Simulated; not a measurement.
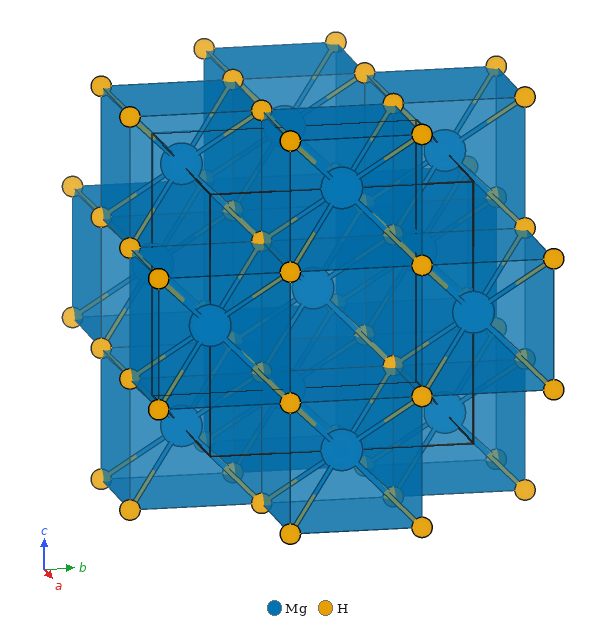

View slightly off an axis, drawn as a polyhedral model. Thin lines show the drawn cell (a repeat of the simulation cell), with boundary atoms drawn in all their periodic places. A few atoms beyond the faces are included. Cell: a = 4.76 Å, b = 4.76 Å, c = 4.76 Å, α = 90.00°, β = 90.00°, γ = 89.91°.

The initial geometry was a structure type filled with these elements by a generator (whether the compound takes this form wasn't checked). Earlier steps of the study may have refined or changed the cell and positions. It was run through an electronic-structure code as a DFT input.

Summary of the structure:

Answer. The solid is MgH$_{2}$. Within 0.01 Å the space group is Fm-3m (No. 225), face-centred cubic: fluorite (CaF₂ type). The cell holds 12 atoms (4 Mg, 8 H), Z = 4. The polyhedra are MgH8 cubes; they share edges. Each Mg atom is coordinated by eight H in a cubic arrangement at about 2.1 Å. H is linked to four Mg in a tetrahedral arrangement at about 2.1 Å. The bonds build a three-dimensional framework.

Setup: DFT LDA, scalar-relativistic, plane waves, PAW; E_cut = 420 eV, k-points about 0.13 Å⁻¹ apart, Gaussian smearing of 0.1 eV, no spin polarisation.

Metal or not?

Answer. No gap: in this calculation bands cross the Fermi level.

Estimate the Bader charges.

Answer. Mg +1.63 e; H -0.82 e.

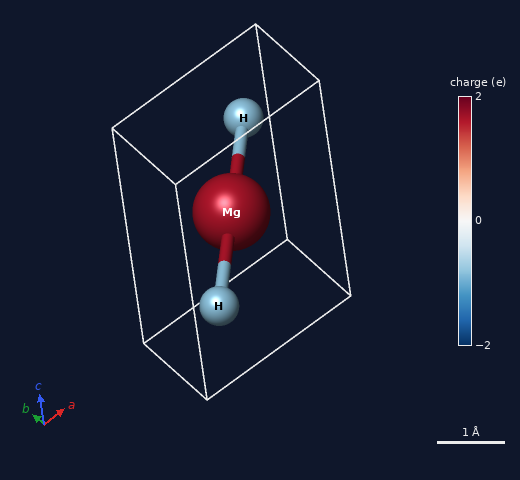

The atoms coloured by those charges. The run's cell of 3 atoms is drawn in a reduced setting, so axes and origin can differ from the first picture.

Is the structure in equilibrium?

Answer. No. All forces vanish to within 0.01 eV/Å. The pressure is -3.2 GPa, so the cell would contract.

Cost: the LDA single point behind this (3 atoms in its input) took 53 s of wall time on one thread of Arm Neoverse V1, with a peak memory of 0.71 GiB. Command: `dft run input.yaml --threads 1 --pin off --max-ram 2560MiB --backend cpu --events-out ev --progress --plain --runs-dir out`. The host was shared, so the time is rough. The program was a development build.
